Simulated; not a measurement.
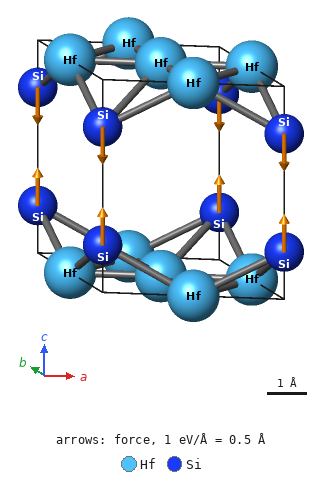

Starting geometry of a crystal of Hf3Si2 (a generated structure, set up in P6/mmm) (coarse preliminary run) with the computed forces as orange arrows. The picture is a ball-and-stick view of the cell of the calculation, seen slightly off an axis.

The calculation used DFT PBE, scalar-relativistic, plane waves, PAW. Settings: plane-wave cutoff 420 eV; k-point mesh 6 × 6 × 4; occupations gaussian; smearing width 0.1 eV; no spin polarisation; cell and atoms relaxed; force threshold 0.04 eV/Å; at most 70 steps.

**Is this structure relaxed? If not, where do the atoms go?**

It isn't relaxed: the largest force vector, on Si atoms, is 2.01 eV/Å. The atoms end up moving mostly along the starting forces (cosine between the two patterns 1.00). The largest moves relative to the cell, 0.13 Å, are those of Si atoms. Hf stays in place. The volume changes by +15.6 %, with a = b 4.736 → 5.502 Å (+16.2 %), c 5.625 → 4.819 Å (−14.3 %). Among the contacts that change: Si–Si 3.123 → 2.424 Å, Hf–Hf 2.368 → 2.751 Å, Hf–Si 2.678 → 3.000 Å, Si–Si 2.502 → 2.395 Å. The space group stays P6/mmm (No. 191). After 9 accepted moves (11 points after the start) the energy has fallen by 1054 meV per atom. The largest force component goes from 2 to 0.00076 eV/Å. The pressure goes from 38.61 to 0.04 GPa. The SCF was repeated twice at an unchanged geometry on a basis and grid sized afresh for the cell, which shifted the energy by 8.0 meV per atom at most. The run took 83 s on 1 thread of Intel(R) Xeon(R) Platinum 8488C (Sapphire Rapids), on a shared host, peak memory 0.49 GiB.
